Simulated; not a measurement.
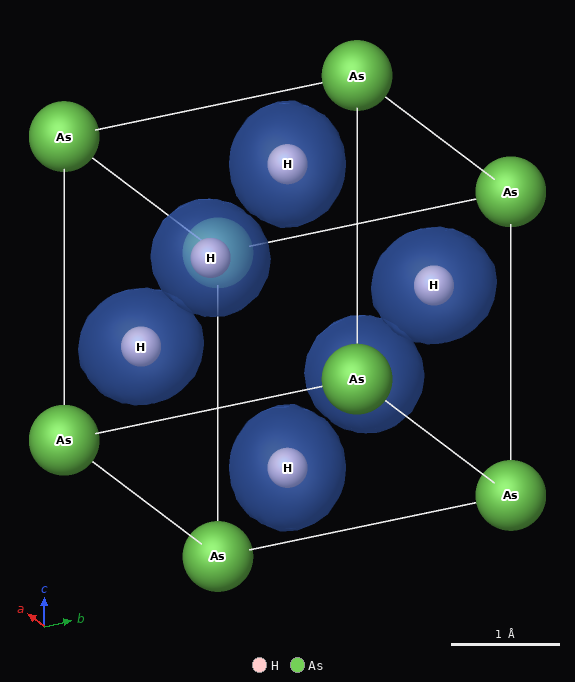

Figure. AsH3. Isosurface of the electron localisation function at 0.8 (blue), seen at an oblique angle. Core shells and regions of very low density are left out.

Space group Pm-3m; started from the Cu3Au (L1_2)_221 prototype, which need not be the ambient phase.

Level of theory: DFT PBE, scalar-relativistic, plane waves, PAW.

```cif
data_structure
_symmetry_space_group_name_H-M 'P 1'
_symmetry_Int_Tables_number 1
_cell_length_a 3.0663
_cell_length_b 3.0663
_cell_length_c 3.0663
_cell_angle_alpha 90.000
_cell_angle_beta 90.000
_cell_angle_gamma 90.000
_cell_volume 28.83
loop_
_atom_site_label
_atom_site_type_symbol
_atom_site_fract_x
_atom_site_fract_y
_atom_site_fract_z
_atom_site_occupancy
H1 H 0.00000 0.50000 0.50000 1
H2 H 0.50000 0.00000 0.50000 1
H3 H 0.50000 0.50000 0.00000 1
As1 As 0.00000 0.00000 0.00000 1
```

**Identify the bonds, lone pairs and shells in this picture.**

The surface consists of three regions around hydrogen nuclei, counted in one cell of 4 atoms. Any copies at cell faces, edges or corners count once. Profiles from the grid: As–H (2.17 Å): the ELF climbs to about 1 towards the hydrogen, as it does in any bond to H. H–H (2.17 Å): the ELF is about 0.15 at the midpoint.

Time and hardware: a run of the PBE cell relaxation behind this (4 atoms in its input) took 12 s (wall time) on one thread of Intel Xeon Platinum 8488C (Sapphire Rapids), with a peak memory of 0.4 GiB. The command was `dft run input.yaml --threads 1 --pin off --max-ram 2560MiB --backend cpu --events-out ev --progress --plain --runs-dir out`. The host was shared, and the program was a development build.
